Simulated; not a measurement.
## Single-point calculation of AlN (charge +1) (part 2 of 2)

AlN (P1, 8 atoms in the cell, total charge +1); DFT, r2SCAN, plane waves, PAW, spin-polarised; cutoff 500 eV, 4×6×4 k-mesh, tetrahedron occupations, collinear spins. The structure is a deliberately distorted cell.

Geometry of the input (Å; fractional positions):
```
4.5990  2.5663  0.0605
-1.5706  2.6315  0.0186
1.5484  2.6537  5.0576
Al 0.1689  0.4769  0.9931
Al 0.6956  0.0050  0.9917
Al 0.1046  0.7469  0.4844
Al 0.5678  0.2527  0.5007
N  0.4890  0.7999  0.3873
N  0.9592  0.3150  0.3822
N  0.4035  0.0672  0.8868
N  0.9032  0.5573  0.8760
```

Output, continued
```
--- Forces (eV/Å), atoms counted from 1 ---
  atom   1  Al     0.04229208     1.48557064     0.67052028
  atom   2  Al    -0.77460979    -1.83988371     0.95152795
  atom   3  Al    -1.49975206    -0.06145340     0.79040656
  atom   4  Al     1.35183541     0.32598661     0.90210778
  atom   5  N     -1.40599800    -0.37497102    -1.51269063
  atom   6  N      1.96422767     0.30843267    -0.59117142
  atom   7  N      0.54610111    -0.97734462    -0.00002856
  atom   8  N     -0.22418972     1.13376990    -1.21086031
  max |Σ_I F_I| component: 1.88e-4 eV/Å
--- Stress (GPa, compression-positive) ---
       28.262276       1.658373      -1.222330
        1.658310      31.966462      -0.368905
       -1.222446      -0.368712       7.938208
  P = ⅓ Tr σ = 22.7223 GPa (227.223 kbar)
--- Band table (eV; the first three rows and the last of 96) ---
  k-point 0 ↑: bands = ["-9.1324", "-7.2368", "-7.0618", "-6.8591", "1.0053", "1.4279", "1.5794", "5.1332", "5.2031", "5.4228", "5.6685", "5.8341", "5.9688", "6.3549", "6.4984", "6.7433", "12.3486", "13.3289", "13.6763", "15.3777", "17.3231", "17.9106", "18.5246", "19.2845", "19.6967", "19.9840", "20.5525", "21.0343", "21.2236", "21.5934", "21.8655", "22.4278"]
  k-point 1 ↑: bands = ["-8.8100", "-7.7450", "-7.2865", "-6.6511", "1.5155", "2.0530", "2.3307", "3.9203", "4.8477", "5.0574", "5.6265", "5.8001", "5.9794", "6.1097", "6.3298", "6.4456", "13.2358", "13.8521", "14.2116", "15.3609", "17.0623", "17.9519", "18.1907", "18.9969", "19.5954", "19.8886", "20.1081", "20.1735", "20.6825", "20.8785", "21.3540", "23.6088"]
  k-point 2 ↑: bands = ["-8.4899", "-8.1442", "-7.3195", "-6.6271", "1.6524", "2.6248", "3.0416", "3.5521", "4.0007", "4.7756", "5.3178", "5.9059", "6.0721", "6.1436", "6.2625", "6.3615", "13.8528", "13.9638", "14.4970", "15.1472", "16.5578", "18.1305", "18.2905", "18.8235", "19.3752", "19.7039", "20.0350", "20.2528", "20.5318", "20.8341", "21.2910", "23.6690"]
  k-point 47 ↓: bands = ["-8.0445", "-7.3058", "-6.7335", "-6.4235", "2.2558", "2.4774", "3.0738", "4.1109", "4.4346", "4.6811", "4.9108", "5.5438", "5.9559", "6.4397", "6.5963", "6.8069", "14.2041", "14.5074", "15.1796", "16.3067", "16.9302", "17.1747", "17.8363", "18.5976", "19.3893", "19.5896", "20.3537", "20.6999", "20.8698", "21.1460", "22.4786", "22.7382"]
```

File rho_z.tsv
```
# z_ang	rho[e/angstrom^3]	rho_spin[e/angstrom^3]
# format = dft-planar-average/11
# lattice	4.599039000	2.566289000	0.060482000
# lattice	-1.570636000	2.631455000	0.018634000
# lattice	1.548368000	2.653733000	5.057596000
# sites	8
# site	13	1.565295554	4.323580905	5.041586374
# site	13	4.726739436	4.429985838	5.057571696
# site	13	0.058212673	3.519344674	2.470220610
# site	13	2.989561539	3.450834721	2.571528351
# site	7	1.592400691	4.387696939	2.003520726
# site	7	4.508468632	4.304750061	1.996982772
# site	7	3.123336092	3.565816647	4.510860526
# site	7	4.634887201	6.108933013	4.495544970
0.000000	3.642710e-1	1.137628e-2
0.131504	2.828633e-1	7.404918e-3
0.263008	2.208458e-1	4.297530e-3
0.394512	1.768422e-1	2.047947e-3
0.526017	1.488087e-1	6.223746e-4
0.657521	1.341885e-1	-5.198509e-5
0.789025	1.305115e-1	-6.850355e-5
0.920529	1.359153e-1	4.687476e-4
1.052033	1.498037e-1	1.476249e-3
1.183537	1.732172e-1	2.941100e-3
1.315042	2.088375e-1	4.941928e-3
1.446546	2.601836e-1	7.601298e-3
1.578050	3.307194e-1	1.105906e-2
1.709554	4.212723e-1	1.534691e-2
1.841058	5.238859e-1	1.985537e-2
1.972562	6.213654e-1	2.318139e-2
2.104066	6.970374e-1	2.455361e-2
2.235571	7.411130e-1	2.507350e-2
2.367075	7.472632e-1	2.595188e-2
2.498579	7.109470e-1	2.622075e-2
2.630083	6.348038e-1	2.409891e-2
2.761587	5.327773e-1	1.963905e-2
2.893091	4.260158e-1	1.445214e-2
3.024596	3.319779e-1	9.825249e-3
3.156100	2.574767e-1	6.136205e-3
3.287604	2.024114e-1	3.377336e-3
3.419108	1.650777e-1	1.497809e-3
3.550612	1.430906e-1	4.230994e-4
3.682116	1.337864e-1	6.291541e-5
3.813621	1.349062e-1	3.167950e-4
3.945125	1.451299e-1	1.080689e-3
4.076629	1.646815e-1	2.293436e-3
4.208133	1.955316e-1	3.984401e-3
4.339637	2.408922e-1	6.261590e-3
4.471141	3.043488e-1	9.258540e-3
4.602645	3.881414e-1	1.307856e-2
4.734150	4.878348e-1	1.749654e-2
4.865654	5.888163e-1	2.146395e-2
4.997158	6.732595e-1	2.358149e-2
5.128662	7.290168e-1	2.384506e-2
5.260166	7.489343e-1	2.387543e-2
5.391670	7.275684e-1	2.433080e-2
5.523175	6.646089e-1	2.369564e-2
5.654679	5.701474e-1	2.069052e-2
5.786183	4.635125e-1	1.607227e-2
```

File v_z.tsv
```
# z_ang	v_es[eV]	v_tot_up[eV]	v_tot_dn[eV]
# format = dft-planar-average/11
# xc	r2scan
# density_cutoff_ev	2000
# datasets	Al=:simpson_from_first_knot:soft:shift=0	N=:simpson_from_first_knot:soft:shift=0
# lattice	4.599039000	2.566289000	0.060482000
# lattice	-1.570636000	2.631455000	0.018634000
# lattice	1.548368000	2.653733000	5.057596000
# sites	8
# site	13	1.565295554	4.323580905	5.041586374
# site	13	4.726739436	4.429985838	5.057571696
# site	13	0.058212673	3.519344674	2.470220610
# site	13	2.989561539	3.450834721	2.571528351
# site	7	1.592400691	4.387696939	2.003520726
# site	7	4.508468632	4.304750061	1.996982772
# site	7	3.123336092	3.565816647	4.510860526
# site	7	4.634887201	6.108933013	4.495544970
0.000000	1.914726e0	-1.072885e1	-1.062375e1
0.131504	2.839180e0	-8.955667e0	-8.883639e0
0.263008	3.306181e0	-7.591416e0	-7.549087e0
0.394512	3.647445e0	-6.238886e0	-6.245033e0
0.526017	4.189418e0	-4.786447e0	-4.854628e0
0.657521	5.051960e0	-3.147599e0	-3.274102e0
0.789025	6.229826e0	-1.509040e0	-1.665239e0
0.920529	7.525737e0	-3.858778e-1	-4.321621e-1
1.052033	8.658859e0	4.154015e-1	4.421600e-1
1.183537	9.406433e0	7.917364e-1	7.604383e-1
1.315042	9.711990e0	5.553739e-1	5.657279e-1
1.446546	9.402226e0	-3.592251e-1	-2.744742e-1
1.578050	8.236652e0	-2.343703e0	-2.248503e0
1.709554	6.265176e0	-5.161839e0	-5.059006e0
1.841058	3.731633e0	-8.423654e0	-8.324429e0
1.972562	1.017668e0	-1.173053e1	-1.162776e1
2.104066	-1.372265e0	-1.450775e1	-1.441731e1
2.235571	-2.976807e0	-1.647634e1	-1.639864e1
2.367075	-3.560698e0	-1.735993e1	-1.726743e1
2.498579	-3.156778e0	-1.715844e1	-1.704863e1
2.630083	-2.009527e0	-1.603714e1	-1.590495e1
2.761587	-4.788250e-1	-1.418432e1	-1.405289e1
2.893091	1.069501e0	-1.204522e1	-1.192278e1
3.024596	2.325997e0	-9.985032e0	-9.879219e0
3.156100	3.097161e0	-8.336106e0	-8.261703e0
3.287604	3.502319e0	-6.965227e0	-6.922291e0
3.419108	3.944186e0	-5.521361e0	-5.544455e0
3.550612	4.654516e0	-3.960084e0	-4.050689e0
3.682116	5.685297e0	-2.255710e0	-2.393437e0
3.813621	6.940351e0	-8.895751e-1	-9.852672e-1
3.945125	8.171441e0	2.617948e-2	4.766658e-2
4.076629	9.114572e0	6.594933e-1	6.735034e-1
4.208133	9.636069e0	6.899656e-1	6.826500e-1
4.339637	9.618718e0	8.400655e-2	1.514545e-1
4.471141	8.808035e0	-1.432993e0	-1.337301e0
4.602645	7.154776e0	-3.959439e0	-3.860921e0
4.734150	4.843741e0	-7.043019e0	-6.939102e0
4.865654	2.181013e0	-1.035419e1	-1.025331e1
4.997158	-3.822549e-1	-1.336777e1	-1.327002e1
5.128662	-2.341240e0	-1.566909e1	-1.559030e1
5.260166	-3.345663e0	-1.700383e1	-1.692599e1
5.391670	-3.315371e0	-1.720622e1	-1.711347e1
5.523175	-2.424142e0	-1.644314e1	-1.632803e1
5.654679	-1.009010e0	-1.485281e1	-1.472566e1
5.786183	5.491685e-1	-1.280541e1	-1.268647e1
```

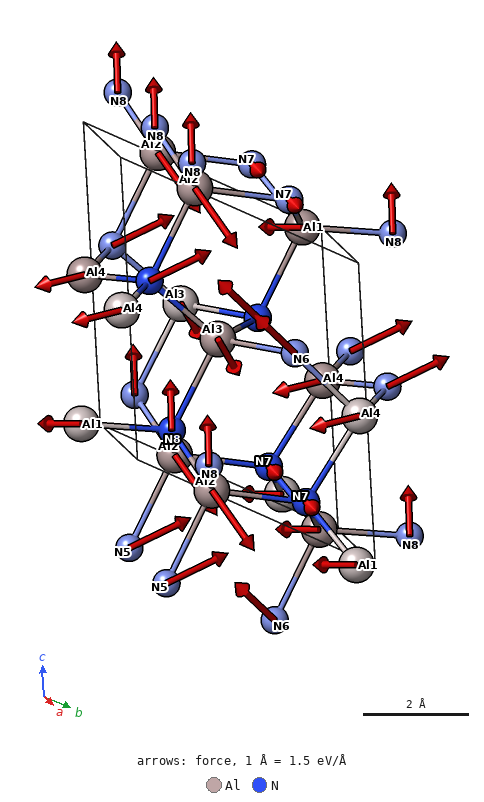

*Forces on the atoms as red arrows (ball-and-stick view of the cell of the calculation, set on other vectors, seen slightly off an axis; neighbours outside the cell are drawn fainter; atoms are numbered from 1 in the order of the input).*

The largest act on Al2 (2.21 eV/Å); N5 (2.10 eV/Å); N6 (2.07 eV/Å); Al3 (1.70 eV/Å), among others. The geometry is not a stationary point of this energy.

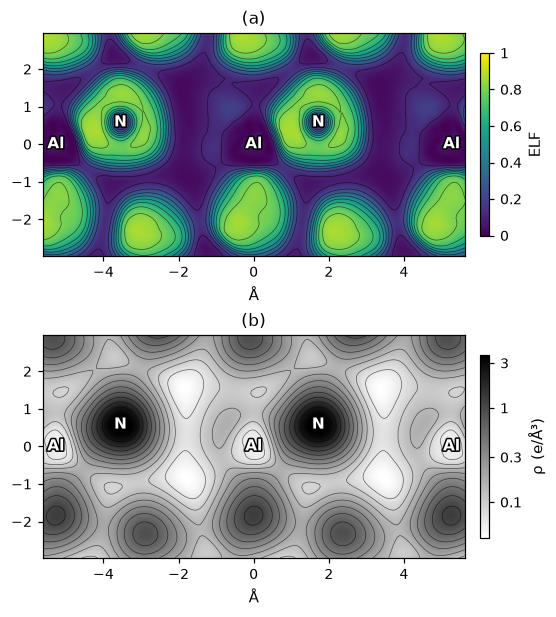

*(a) ELF; (b) valence pseudo-density on the (100) plane of the conventional cell.*

The section cuts through Al and N sites. Al–N (1.82 Å): ρ is about 0.75 e/Å³ halfway; the ELF is about 0.85 at the midpoint. Away from the nuclei the density in this plane falls to 0.04 e/Å³ at its lowest. In a PAW calculation such maps are meaningful between the atoms, not at the nuclei.

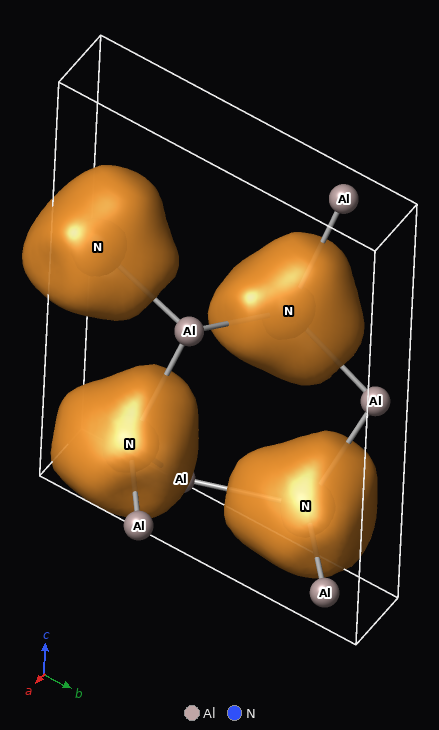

*Isosurface of the electron localisation function at 0.65 (orange), seen slightly off an axis. Only the valence region is drawn (cores and ρ < 0.01 e/Å³ removed). Sticks mark near contacts. The outline is the cell set on symmetry axes.*

Profiles from the grid: Al–N (1.77 Å): the ELF is about 0.85 at the midpoint. Al–N (1.82 Å): the ELF is about 0.85 at the midpoint.

Summary

```csv
quantity,value
outcome,converged
space group (tolerance 0.01 Å),P1 (1)
electrons treated,31
free energy,−3720.0078 eV
Fermi energy,6.623 eV
net moment of the cell,0.94 μB
integrated absolute moment,1.02 μB
pressure,22.72 GPa
largest force (length of the vector),2.211 eV/Å
wall time,2.5 min
peak memory,0.61 GiB
```

Remarks

Settings noted for this run: scf.occupations.method set to methfessel_paxton (from fermi_dirac); scf.occupations.width set to 0.1 (from 0.0406); scf.occupations.width removed; scf.occupations.method set to tetrahedron (from methfessel_paxton). Warnings of the run: no lower state was ruled out; forces and stress from tetrahedron occupations may miss the slope of the energy.

Hardware: one thread of Arm Neoverse V1. The host was shared with other jobs. The program was a development build.
